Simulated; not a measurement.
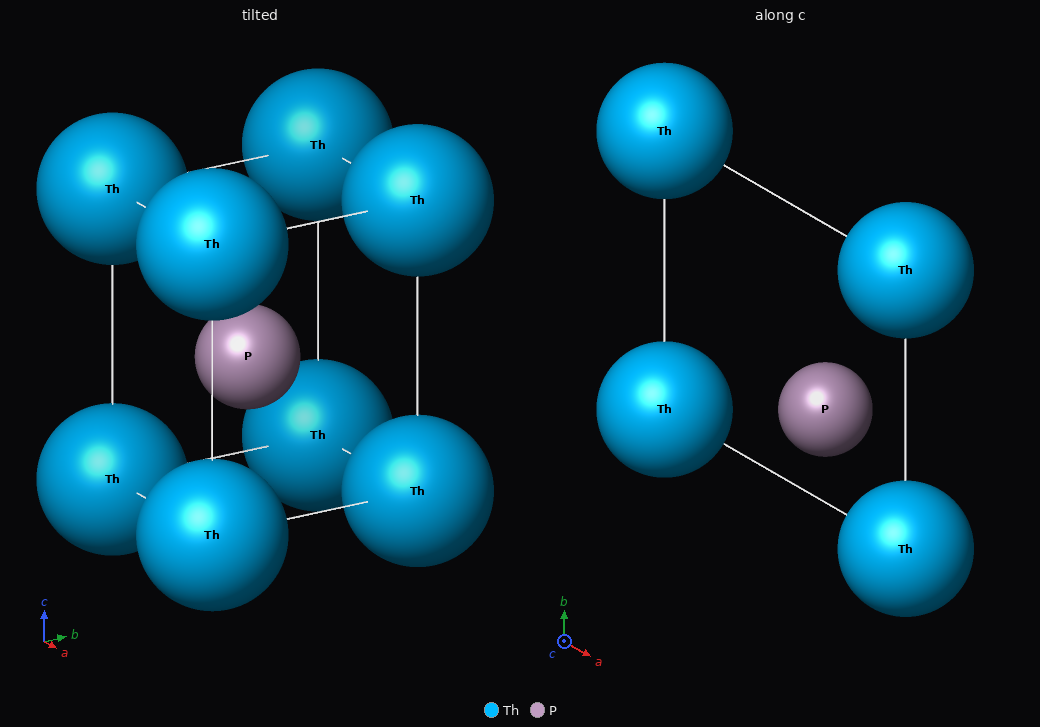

View slightly off an axis and along the c axis, drawn as a spheres-only model. The conventional unit cell is outlined; an atom on or near a face, edge or corner is repeated at each equivalent position.

ThP, tungsten carbide (WC) type, space group P-6m2 (No. 187), a = 3.951 Å, b = 3.951 Å, c = 3.758 Å, α = 90.00°, β = 90.00°, γ = 120.00°. The cell started as a structure type filled with these elements by a generator (whether the compound takes this form wasn't checked). Earlier steps of the study may have refined or changed the cell and positions. It was run through an electronic-structure code as a DFT input.

This one geometry was computed with an electronic-structure code (DFT, plane waves, PAW) at five levels of theory: PBEsol, PBE with spin-orbit coupling, r2SCAN, PBE and LDA.

Question: Which level gives the highest pressure at this volume, and what does that say about its equilibrium volume?

Answer: Highest: r2SCAN (0.7 GPa), which points to the largest equilibrium volume. Lowest, with the smallest volume: LDA (-4.7 GPa). Levels within 0.5 GPa of each other can't be told apart.

Question: How does the band gap change with the level of theory?

Answer: All levels give a metal.

Question: Collect the results in a table.

Answer:
| level | cutoff (eV) | k-mesh of the run's cell | gap (eV) | pressure (GPa) |
| --- | --- | --- | --- | --- |
| PBEsol | 420 | 10×10×10 | metal | -3.2 |
| PBE with spin-orbit coupling | 420 | 10×10×10 | metal | -0.3 |
| r2SCAN | 500 | 10×10×10 | metal | 0.7 |
| PBE | 420 | 10×10×10 | metal | 0.0 |
| LDA | 420 | 10×10×10 | metal | -4.7 |

Gaps are taken on the k-mesh, the band path or extra points of each run.

Wall time of the runs with 2 atoms in the input: PBEsol single point, 3.4 s; LDA single point, 3.5 s; r2SCAN single point, 9.2 s; PBE single point, 17 s; PBE single point with spin-orbit coupling, 19 s. They ran on 2 threads of Arm Neoverse V2. Launch command: `dft run input.yaml --threads 2 --pin off --max-ram 3072MiB --backend cpu --events-out ev --progress --plain --runs-dir out`. The times give a sense of scale, and aren't a controlled comparison. The hosts were shared with other jobs. The program was a development build.
